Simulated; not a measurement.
The calculation's input:

```
crystal:
  lattice:
    - [7.6805938572, 0.0, 0.0]
    - [0.0, 7.6805938572, 0.0]
    - [0.0, 0.0, 34.96625]
  atoms:
    - { symbol: Si, position: [0.0, 0.4023513007, 0.2001930433] }
    - { symbol: Si, position: [0.5, 0.0976486993, 0.2001930433] }
    - { symbol: Si, position: [0.0, 0.0976486993, 0.2187823973] }
    - { symbol: Si, position: [0.5, 0.4023513007, 0.2187823973] }
    - { symbol: Si, position: [0.25, 0.0, 0.2476030458] }
    - { symbol: Si, position: [0.25, 0.5, 0.2476030458] }
    - { symbol: Si, position: [0.75, 0.0, 0.2476030458] }
    - { symbol: Si, position: [0.75, 0.5, 0.2476030458] }
    - { symbol: Si, position: [0.25, 0.25, 0.2864333464] }
    - { symbol: Si, position: [0.25, 0.75, 0.2864333464] }
    - { symbol: Si, position: [0.75, 0.25, 0.2864333464] }
    - { symbol: Si, position: [0.75, 0.75, 0.2864333464] }
    - { symbol: Si, position: [0.0, 0.25, 0.3252636471] }
    - { symbol: Si, position: [0.0, 0.75, 0.3252636471] }
    - { symbol: Si, position: [0.5, 0.25, 0.3252636471] }
    - { symbol: Si, position: [0.5, 0.75, 0.3252636471] }
    - { symbol: Si, position: [0.0, 0.0, 0.3640939477] }
    - { symbol: Si, position: [0.0, 0.5, 0.3640939477] }
    - { symbol: Si, position: [0.5, 0.0, 0.3640939477] }
    - { symbol: Si, position: [0.5, 0.5, 0.3640939477] }
    - { symbol: Si, position: [0.25, 0.0, 0.4029242484] }
    - { symbol: Si, position: [0.25, 0.5, 0.4029242484] }
    - { symbol: Si, position: [0.75, 0.0, 0.4029242484] }
    - { symbol: Si, position: [0.75, 0.5, 0.4029242484] }
    - { symbol: Si, position: [0.25, 0.25, 0.441754549] }
    - { symbol: Si, position: [0.25, 0.75, 0.441754549] }
    - { symbol: Si, position: [0.75, 0.25, 0.441754549] }
    - { symbol: Si, position: [0.75, 0.75, 0.441754549] }
    - { symbol: Si, position: [0.0, 0.25, 0.4805848497] }
    - { symbol: Si, position: [0.0, 0.75, 0.4805848497] }
    - { symbol: Si, position: [0.5, 0.25, 0.4805848497] }
    - { symbol: Si, position: [0.5, 0.75, 0.4805848497] }
    - { symbol: Si, position: [0.0, 0.0, 0.5194151503] }
    - { symbol: Si, position: [0.0, 0.5, 0.5194151503] }
    - { symbol: Si, position: [0.5, 0.0, 0.5194151503] }
    - { symbol: Si, position: [0.5, 0.5, 0.5194151503] }
    - { symbol: Si, position: [0.25, 0.0, 0.558245451] }
    - { symbol: Si, position: [0.25, 0.5, 0.558245451] }
    - { symbol: Si, position: [0.75, 0.0, 0.558245451] }
    - { symbol: Si, position: [0.75, 0.5, 0.558245451] }
    - { symbol: Si, position: [0.25, 0.25, 0.5970757516] }
    - { symbol: Si, position: [0.25, 0.75, 0.5970757516] }
    - { symbol: Si, position: [0.75, 0.25, 0.5970757516] }
    - { symbol: Si, position: [0.75, 0.75, 0.5970757516] }
    - { symbol: Si, position: [0.0, 0.25, 0.6359060523] }
    - { symbol: Si, position: [0.0, 0.75, 0.6359060523] }
    - { symbol: Si, position: [0.5, 0.25, 0.6359060523] }
    - { symbol: Si, position: [0.5, 0.75, 0.6359060523] }
    - { symbol: Si, position: [0.0, 0.0, 0.6747363529] }
    - { symbol: Si, position: [0.0, 0.5, 0.6747363529] }
    - { symbol: Si, position: [0.5, 0.0, 0.6747363529] }
    - { symbol: Si, position: [0.5, 0.5, 0.6747363529] }
    - { symbol: Si, position: [0.25, 0.0, 0.7135666536] }
    - { symbol: Si, position: [0.25, 0.5, 0.7135666536] }
    - { symbol: Si, position: [0.75, 0.0, 0.7135666536] }
    - { symbol: Si, position: [0.75, 0.5, 0.7135666536] }
    - { symbol: Si, position: [0.25, 0.25, 0.7523969542] }
    - { symbol: Si, position: [0.25, 0.75, 0.7523969542] }
    - { symbol: Si, position: [0.75, 0.25, 0.7523969542] }
    - { symbol: Si, position: [0.75, 0.75, 0.7523969542] }
    - { symbol: Si, position: [0.0, 0.3476486993, 0.7812176027] }
    - { symbol: Si, position: [0.5, 0.6523513007, 0.7812176027] }
    - { symbol: Si, position: [0.0, 0.6523513007, 0.7998069567] }
    - { symbol: Si, position: [0.5, 0.3476486993, 0.7998069567] }
scf:
  occupations: { method: gaussian, width: 0.03 }
output:
  forces: true
  stress: false
  write_density: true
  write_potential: true
  elf: true
  volumetric_format: npy
kpoints:
  mp_grid: { grid: [3, 3, 1] }
hamiltonian:
  xc: pbesol
efield:
  axis: 3
  dipole_correction: true
relax:
  f_tol: 0.02
  max_steps: 120
```

Run with:

```sh
dft run input.yaml --threads 4 --pin off --max-ram 11776MiB --backend cpu --events-out ev --progress --plain --runs-dir out
```

The fields are those of the relaxed geometry.

Computed with DFT PBEsol, scalar-relativistic, plane waves, PAW.

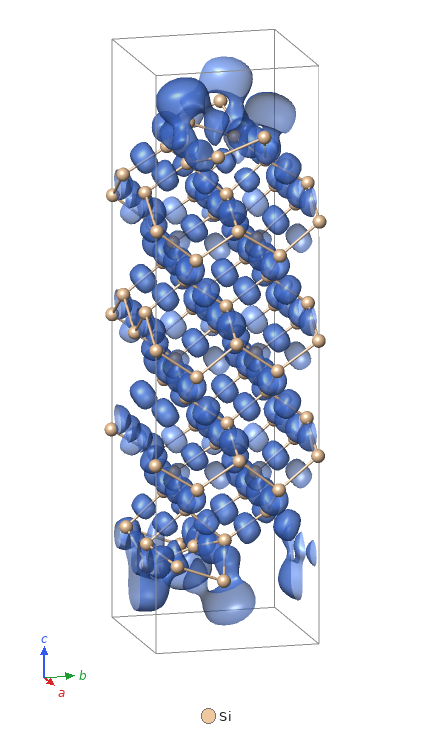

Si (slab). Isosurface of the electron localisation function at 0.8 (blue), seen slightly off an axis. Only the valence region is drawn (cores and ρ < 0.01 e/Å³ removed). Sticks mark near contacts.

Core electrons are frozen (PAW), and the valence fields are smoothed inside the atomic spheres.

Identify the bonds, lone pairs and shells in this picture.

Answer. At this value the surface marks out 112 regions between bonded Si–Si atoms (shared pairs) and four regions on Si in which the atom's valence shell and bonds are merged, counted in one cell of 64 atoms. Counts are for one cell; the picture repeats the cell along the surface.

Values along some short contacts:
Si–Si (2.33 Å): the ELF peaks at about 0.95 between the atoms (localised, covalent bonding). Si–Si (2.37 Å): the ELF peaks at about 0.95 between the atoms; localised, covalent bonding.

Run time: the PBEsol relaxation behind this (64 atoms in its input) took 6.8 min (wall time) on 4 threads of Arm Neoverse V1, with a peak memory of 7 GiB. The host was shared, and the program was a development build.
